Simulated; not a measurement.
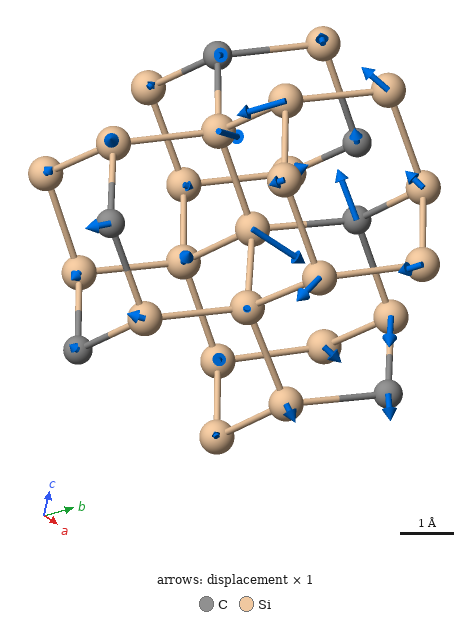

A relaxation of solid C$_{32}$Si$_{96}$ (a generated structure, set up in P1). The starting structure is drawn; blue arrows show the displacements (the part carried along by the change of the cell is left out), at their true length.

Style: ball-and-stick. Shown: the atoms within 4.2 Å of the atom that moves most (axes of the cell of the calculation (origin shifted)), slightly off an axis.

Method: DFT, PBEsol, PAW, plane waves. (plane-wave cutoff 420 eV; k-point mesh 1 × 1 × 1; mesh shifted by (0.5, 0.5, 0.5); no spin polarisation; cell relaxed at fixed shape; force threshold 0.03 eV/Å; at most 80 steps)

What happened in the run?

The energy falls by 510 meV per atom in 33 accepted moves (36 points after the start). The largest force component goes from 6.5 to 0.027 eV/Å. The pressure goes from 8.13 to −0.04 GPa. The line search rejected the trial steps at points 11, 16, 31 of the run, counted from 0. A Si atom moves most relative to the cell: 1.30 Å along [0 1 −1]. By element the largest moves are Si 1.30 Å, C 1.10 Å. The volume changes by −4.1 %, with a = b = c 14.038 → 13.843 Å (−1.4 %). Some distances before and after: C–Si 3.510 → 1.961 Å, C–Si 2.158 → 3.567 Å, Si–Si 2.146 → 3.411 Å, Si–Si 3.519 → 2.317 Å. New near contacts form: C–C (2.18 → 1.57 Å), Si–Si (3.52 → 2.32 Å), Si–Si (3.53 → 2.42 Å). Near contacts open: C–Si (2.16 → 3.57 Å), Si–Si (2.15 → 3.41 Å). Among the angles between lasting bonds that change: Si–Si–Si 110.7° → 61.4°, Si–Si–Si 109.1° → 143.4°, C–Si–Si 108.4° → 140.5°. The space group stays P1 (No. 1).
